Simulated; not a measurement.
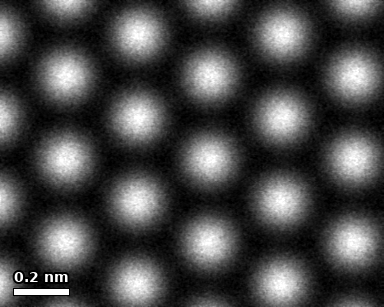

Integrated-DPC-like image of a crystal. Simulated as the projected potential of neutral atoms (B = 0.8 Å²) blurred by a 1.30 Å probe, the thin-sample limit of integrated differential phase contrast. Shot noise and a slight drift were added.

Q: Measure the repeat of the pattern.

A: The pattern repeats on a hexagonal net with a repeat of 3.0 Å.

Q: Which plane group does this projection have?

A: p6mm: sixfold points with mirror lines through them.

Q: How many columns does the smallest repeating cell hold, and how many levels of brightness?

A: 1 column in the primitive cell of 8.0 Å², all of one brightness.

The crystal is EuBr₃ (Fm-3m, No. 225) seen along [111]. Structure used: the input geometry of a calculation; the starting structure was generated, so it need not be a known form of this composition.

The run behind this (4 atoms in its input, 2 SCF iterations) needed 24 s (wall time) on 4 threads (processor not recorded). The program was a development build.
